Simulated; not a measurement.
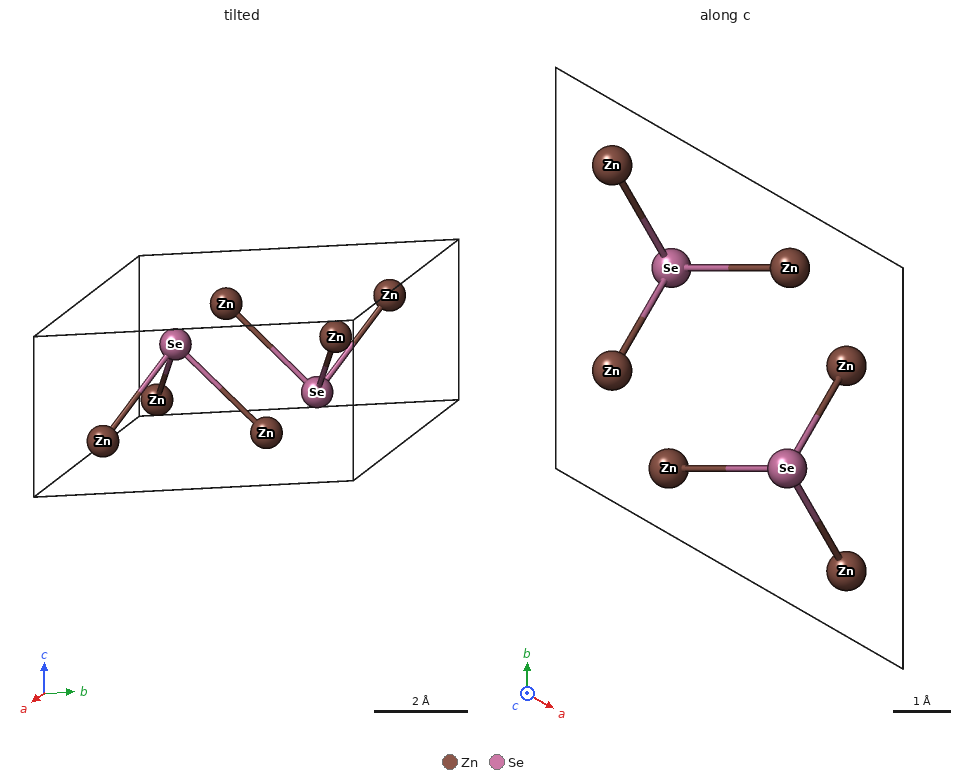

A ball-and-stick rendering, viewed slightly off an axis and along the c axis. The frame is the conventional unit cell; atoms at its boundary are shown with their periodic copies. Cell: a = 7.04 Å, b = 7.04 Å, c = 3.60 Å, α = 90.00°, β = 90.00°, γ = 120.00°.

Provenance: a structure type filled with these elements by a generator (whether the compound takes this form wasn't checked). Earlier steps of the study, as a rule a relaxation of our own, may have changed the cell and positions, so they can lie some per cent off the listed ones. The program was used for an electronic-structure calculation on it.

What structure is drawn here?

Answer. The material is Zn₃Se. The lattice is primitive hexagonal and the space group P6_3/mmc (No. 194). It has 8 atoms to the cell (6 Zn, 2 Se). Each Se atom is coordinated by six Zn in a trigonal prismatic arrangement at about 2.7 Å. Some metal-metal contacts may not be counted. The bonds build Zn3Se chains along [001].

The numbers come from DFT PBE, scalar-relativistic, plane waves, PAW, using E_cut = 420 eV, a 6×6×10 k-point grid, Gaussian smearing of 0.1 eV, no spin polarisation.

Metal or not?

Answer. No gap: in this calculation bands cross the Fermi level.

Predict the Bader charges.

Answer. Zn +0.25 e; Se -0.76 e.

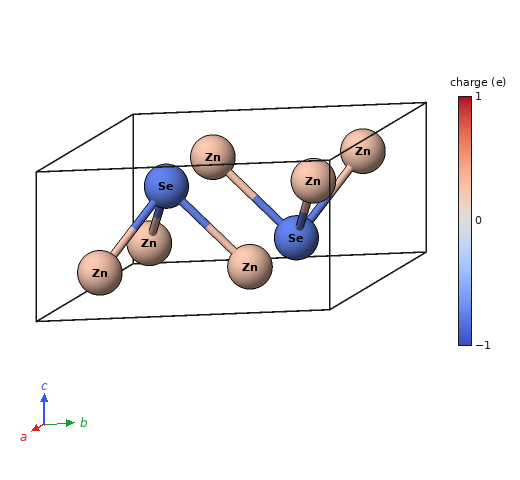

The atoms coloured by those charges. The run's cell of 8 atoms is drawn.

Can this geometry be taken as optimised?

Answer. Yes. All forces vanish to within 0.01 eV/Å. The pressure is 0.0 GPa, close to zero.

Run time: the PBE single point behind this (8 atoms in its input) took 3 min of wall time on one thread of Arm Neoverse V2, with a peak memory of 0.97 GiB. Launch command: `dft run input.yaml --threads 1 --pin off --max-ram 2560MiB --backend cpu --events-out ev --progress --plain --runs-dir out`. The host was shared, and the program was a development build.
